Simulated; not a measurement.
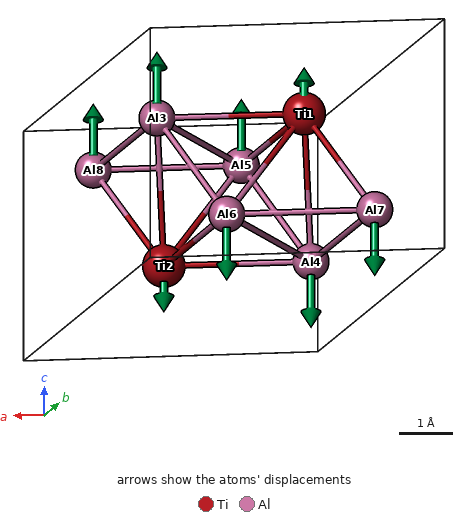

One vibrational mode of crystalline TiAl$_{3}$ (a generated structure) at the zone centre. Displacements are drawn as green arrows; their common scale and sign are arbitrary. The picture is a ball-and-stick view of the cell of the calculation, seen from a free direction.

These are results of DFT PBE, scalar-relativistic, plane waves, PAW, not measurements. (plane-wave cutoff 420 eV; k-point mesh 12 × 12 × 8; occupations fermi dirac; smearing width 0.15 eV; no spin polarisation)

The frequencies depend somewhat on the k-mesh and the smearing.

What mode is this, and where does it lie in the spectrum?

Answer. This is the B₁g mode at 9.4 THz, optical level 11 of 14, counted from below, silent by symmetry (neither infrared- nor Raman-active). All motion is along c; atoms of one kind move against one another, with no net shift of any sublattice; the kinetic energy is shared as Al 83 %, Ti 17 %.

Cost: the PBE phonon run behind this needed 11 min of wall time on 4 threads of AMD EPYC 7R43 (Zen 3), with a peak memory of 3.4 GiB. The host was shared, so the time is rough. The program was a development build.
